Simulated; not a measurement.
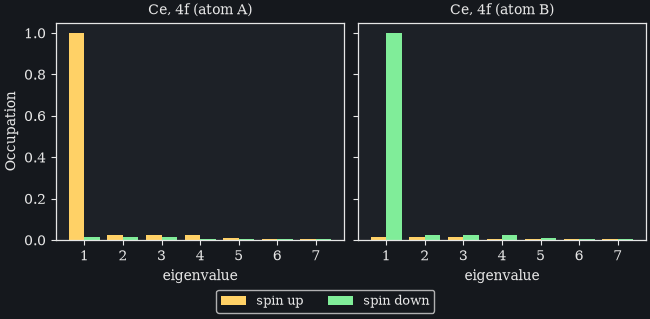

Write a caption with the findings.

Eigenvalues of the local occupation matrix of the f shell, one panel for each unlike atom (Löwdin-orthogonalised atomic projectors). System: CeTe, space group Fm-3m (No. 225), 4 atoms in the cell, rocksalt type. Computed with an electronic-structure code: DFT r2SCAN+U, scalar-relativistic, plane waves, PAW, Ueff = 2.5 eV on Ce f, spin-polarised, 5×5×5 k mesh, 500 eV cutoff, Gaussian smearing of 0.05 eV.

Counting eigenvalues over 0.6 as filled, Ce (atom A) has 1 filled f state (f¹), 1 up and 0 down; the eigenvalues sum to 1.2; Ce (atom B) has 1 filled f state (f¹), 0 up and 1 down; the eigenvalues sum to 1.2.

The run may have settled in a state above the lowest, so this need not be the ground state. Start of the run: from atoms, default search. Such runs often end in metastable states, so this need not be the lowest one.

Timing: the run behind this (4 atoms in its input) took 24 s of wall time on 4 threads of Arm Neoverse V2, with a peak memory of 1.1 GiB. The host was shared, so the time is rough. The program was a development build.
